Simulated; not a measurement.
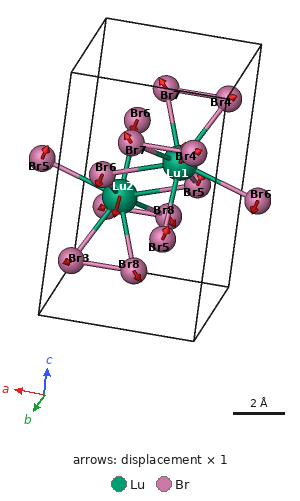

A relaxation of solid LuBr$_{3}$ (built on the TiS3-11 type type). The starting structure is drawn; red arrows show the displacements (the part carried along by the change of the cell is left out), at their true length.

Style: ball-and-stick. Shown: the cell of the calculation, from a free direction.

Method: DFT, PBEsol, plane waves, PAW.

Input
```yaml
crystal:
  lattice:
    - [6.45720308, 0.0, 0.0]
    - [0.0, 4.38316292, 0.0]
    - [-1.3692731, 0.0, 11.43028755]
  atoms:
    - { symbol: Lu, position: [0.28130969, 0.75, 0.64942458] }
    - { symbol: Lu, position: [0.71869031, 0.25, 0.35057542] }
    - { symbol: Br, position: [0.88299228, 0.75, 0.18099896] }
    - { symbol: Br, position: [0.11700772, 0.25, 0.81900104] }
    - { symbol: Br, position: [0.23946641, 0.25, 0.45121338] }
    - { symbol: Br, position: [0.76053359, 0.75, 0.54878662] }
    - { symbol: Br, position: [0.51919846, 0.25, 0.81751569] }
    - { symbol: Br, position: [0.48080154, 0.75, 0.18248431] }
kpoints:
  mp_grid: { grid: [4, 6, 2] }
hamiltonian:
  xc: pbesol
scf:
  occupations: { method: fermi_dirac, width: 0.03 }
relax:
  f_tol: 0.01
  cell: {}
  max_steps: 120
output:
  write_density: true
  write_potential: true
  elf: true
  volumetric_format: npy
```

Launched with:
```bash
dft run input.yaml --threads 4 --pin off --max-ram 4608MiB --backend cpu --events-out ev --progress --plain --runs-dir out
```

Atoms of which element are displaced furthest, and by how much?

Lutetium: up to 1.06 Å, against 0.72 Å for bromine.

What did the optimiser do to the structure, and how much energy did it gain?

The largest moves relative to the cell, 1.06 Å, are those of Lu1 and Lu2. Lu1 goes along +c. By element the largest moves are Lu 1.06 Å, Br 0.72 Å. Cell: a 6.457 → 7.900 Å (+22.3 %), b 4.383 → 3.686 Å (−15.9 %), c 11.512 → 9.127 Å (−20.7 %), β 96.8° → 110.5°. Volume −23.0 %. Some distances before and after: Lu1–Br8 6.119 → 3.050 Å, Lu1–Br6 3.431 → 5.347 Å, Br3–Br8 2.599 → 3.863 Å, Lu1–Br6 (another image) 3.424 → 4.071 Å. New bonds form, among them: Lu1–Br8 (6.12 → 3.05 Å), Lu2–Br7 (6.12 → 3.05 Å). Bonds break, among them: Lu1–Br6 (3.43 → 5.35 Å), Lu2–Br5 (3.43 → 5.35 Å). Bond angles that change, for instance: Br4–Lu1–Br7 105.7° → 147.7°, Br5–Lu1–Br7 155.4° → 126.6°, Br4–Lu1–Br5 155.8° → 134.1°. The space group stays P2_1/m (No. 11). The energy falls by 1020 meV per atom in 25 accepted moves (28 points after the start). The largest force component goes from 3.3 to 0.0095 eV/Å. Pressure: −4.41 GPa at the start and −0.02 GPa at the end. The line search rejected the trial step at point 8 of the run, counted from 0. At 2 points the geometry stayed and the basis and grid were re-selected for the new cell (energy shift of 1.1 meV per atom at most each time).

Timing: the PBEsol relaxation behind this (8 atoms in its input) took 5.4 min of wall time on 4 threads of Arm Neoverse V1, with a peak memory of 0.94 GiB. The host was shared, and the program was a development build.
